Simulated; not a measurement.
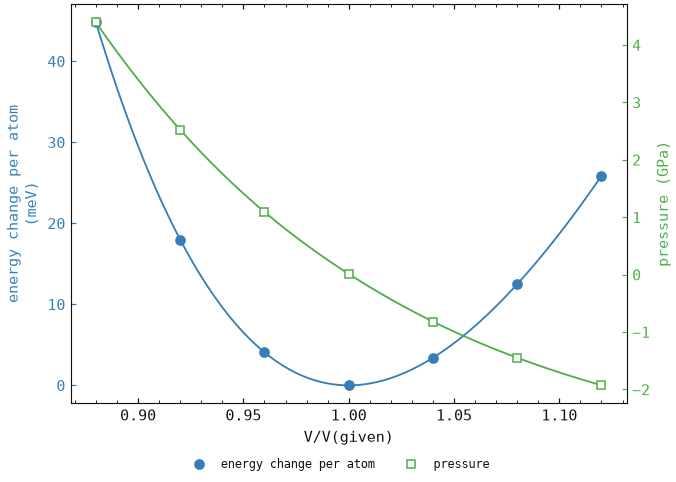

The picture above shows the energy change per atom and pressure against V/V(given) for Ag, space group Fd-3m (No. 227).

Structure:
```
CELL_PARAMETERS angstrom
0.00000 3.16528 3.16528
3.16528 0.00000 3.16528
3.16528 3.16528 0.00000
ATOMIC_POSITIONS crystal
Ag 0.12500 0.12500 0.12500
Ag 0.87500 0.87500 0.87500
```

Method: plane-wave DFT, scalar-relativistic PAW made under PBE with cores redone for the functional, no dispersion; the given relaxed cell is scaled uniformly, energy at zero smearing counts from the unscaled cell, pressure at the given Fermi-Dirac smearing is positive in compression. Level: revPBE, no spin polarisation.

wave cutoff 420 eV; smearing width 0.1 eV; k mesh 10×10×10.

V(given) is 31.71 Å³/atom.

How stiff is the solid, and where is its volume at rest?

A third-order Birch–Murnaghan fit gives V0 = 31.71 Å³/atom, B0 = 23.5 GPa and B′ = 5.9.

Read off the course of the pressure.

It falls from 4.39 GPa at V/V(given) 0.88 to −1.93 GPa at 1.12, and changes sign near 1.00.

Cost: 7 timed runs behind this (revPBE equation of state; inputs of 2 atoms) took 2.1 to 4.7 s of wall time each (median 2.6 s), on 2 threads of Arm Neoverse N1. The hosts were shared, and the program was a development build.
